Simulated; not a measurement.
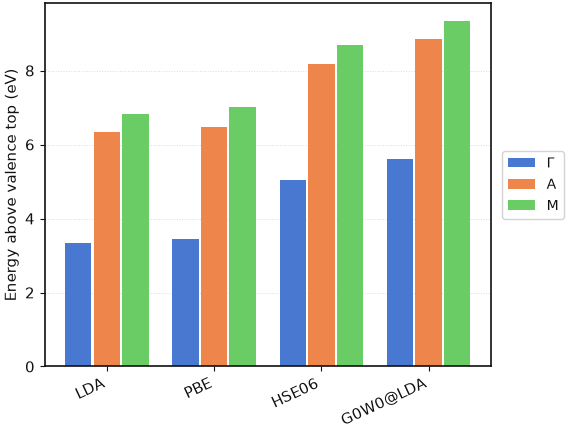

Lowest conduction level at each named k point, counted from the valence-band top at Γ, by several methods on one cell of MgO, space group P6_3/mmc, 4 atoms in the cell, relaxed with r2SCAN; a = 3.484 Å, c = 4.185 Å (hexagonal axes). All runs are without spin-orbit coupling and carry no moments. The cell is at 4 GPa in PBE.

| method | program | Γ (eV) | A (eV) | M (eV) |
| --- | --- | --- | --- | --- |
| LDA | unnamed code | 3.33 | 6.34 | 6.83 |
| PBE | unnamed code | 3.45 | 6.48 | 7.01 |
| HSE06 | unnamed code | 5.05 | 8.18 | 8.70 |
| G0W0@LDA | unnamed code | 5.60 | 8.84 | 9.35 |

**Estimate the G0W0@PBE values. It was run as: PBE, built-in PAW set, 6×6×4 k mesh, 420 eV cutoff, fixed occupations, G0W0 with empty bands 131, screening cutoff 120 eV and frequency treatment contour deformation.**

It starts from PBE, whose row gives 3.45 eV at Γ. G0W0@PBE gives 5.48 eV at Γ, 8.77 eV at A and 9.27 eV at M, which is +2.03 eV from PBE at Γ.

**Does G0W0@PBE shift these levels rigidly from PBE?**

The shifts are +2.03 eV at Γ, +2.29 eV at A and +2.26 eV at M, and at points that aren't plotted +2.18 eV (L) and +2.30 eV (H): over the named points that both runs hold, a spread of 0.27 eV on a mean of 2.21 eV, so one shift describes them only roughly.

**How do the methods rank at Γ?**

From low to high: LDA 3.33, PBE 3.45, HSE06 5.05, G0W0@PBE 5.48, G0W0@LDA 5.60 eV.

Settings. LDA: built-in PAW set, 12×12×6 k mesh, 420 eV cutoff, fixed occupations. PBE: built-in PAW set, 12×12×6 k mesh, 420 eV cutoff, Fermi-Dirac smearing of 0.02 eV. HSE06: built-in PAW set, 6×6×4 k mesh, 420 eV cutoff, fixed occupations. G0W0@LDA: LDA, built-in PAW set, 6×6×4 k mesh, 420 eV cutoff, fixed occupations, G0W0 with empty bands 165, screening cutoff 140 eV and frequency treatment contour deformation.

These are five of the 10 methods that were run on this cell. The usual form of MgO is rocksalt. LDA, HSE06 and G0W0@LDA: the PAW data sets were made with another functional. LDA, GGA and most meta-GGA functionals understate gaps. The GW runs differ in bands or cutoffs. The GW values are at finite bands, cutoffs and mesh, short of the basis limit.

Run times: 5 timed runs behind this (inputs of 4 atoms) took 6.2 s to 3.1 min of wall time each (median 98 s), on 2 threads of Arm Neoverse V1 (where recorded). Among them: LDA single point, 6.2 s; PBE band structure, 7.9 s; HSE06 single point, 2.6 min. Launch command of the longest: `dft run input.yaml --threads 2 --pin off --max-ram 2211MiB --backend cpu --events-out ev --progress --plain --runs-dir out`. This isn't a like-for-like benchmark. Some hosts were shared with other jobs. The program was a development build.
